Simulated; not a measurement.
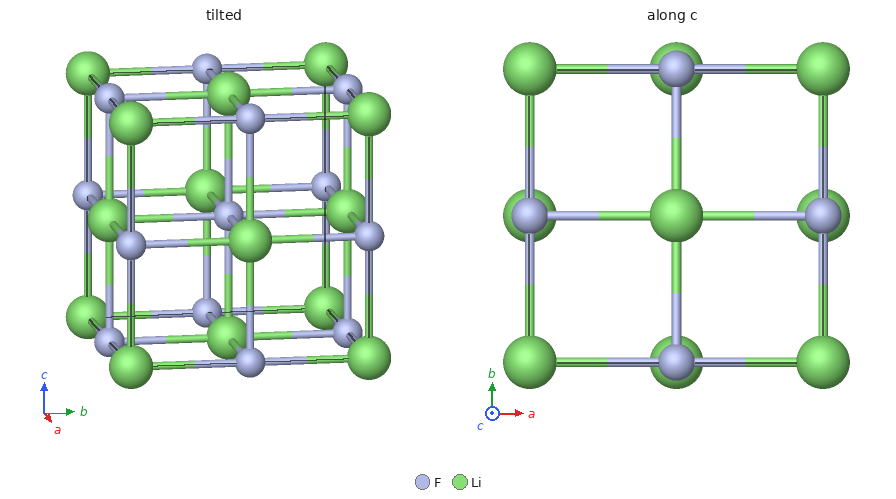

We look at a ball-and-stick model of the crystal slightly off an axis and along the c axis. Lines trace the edges of the drawn cell (a repeat of the simulation cell).

LiF, a = 3.990 Å, b = 3.990 Å, c = 4.109 Å, α = 90.00°, β = 90.00°, γ = 90.00°. Strictly the space group is I4/mmm (No. 139, within 0.01 Å). It is a distorted form of a face-centred cubic structure, space group Fm-3m (No. 225) within 0.25 Å: rock salt (NaCl type). Origin of the cell: a structure type filled with these elements by a generator (whether the compound takes this form wasn't checked). The cell was then strained or its atoms displaced on purpose. It was run through an electronic-structure code as a DFT input.

This one geometry was computed with an electronic-structure code (DFT, plane waves, PAW) at three levels of theory: HSE06, r2SCAN and PBE. It was relaxed with r2SCAN and then strained.

Which level gives the highest pressure at this volume, and what does that say about its equilibrium volume?

Highest: PBE (2.2 GPa), which points to the largest equilibrium volume. Lowest, with the smallest volume: r2SCAN (-2.0 GPa). Levels within 0.5 GPa of each other can't be told apart.

How does the band gap change with the level of theory?

PBE: a gap of 9.04 eV, direct; r2SCAN: a gap of 10.01 eV, direct; HSE06: a gap of 11.34 eV, direct.

Collect the results in a table.

| level | cutoff (eV) | k-mesh of the run's cell | gap (eV) | pressure (GPa) |
| --- | --- | --- | --- | --- |
| HSE06 | 420 | 8×8×8 | 11.34 | -0.9 |
| r2SCAN | 500 | 10×10×10 | 10.01 | -2.0 |
| PBE | 420 | 10×10×10 | 9.04 | 2.2 |

Gaps are taken on the k-mesh, the band path or extra points of each run.

Wall time of the runs with 2 atoms in the input: PBE single point, 0.56 s; r2SCAN single point, 1.1 s; HSE06 single point, 12 s. They ran on 4 threads of Arm Neoverse V1. Launch command: `dft run input.yaml --threads 4 --pin off --max-ram 4608MiB --backend cpu --events-out ev --progress --plain --runs-dir out`. This isn't a like-for-like benchmark. The hosts were shared, so the times are rough. The program was a development build.
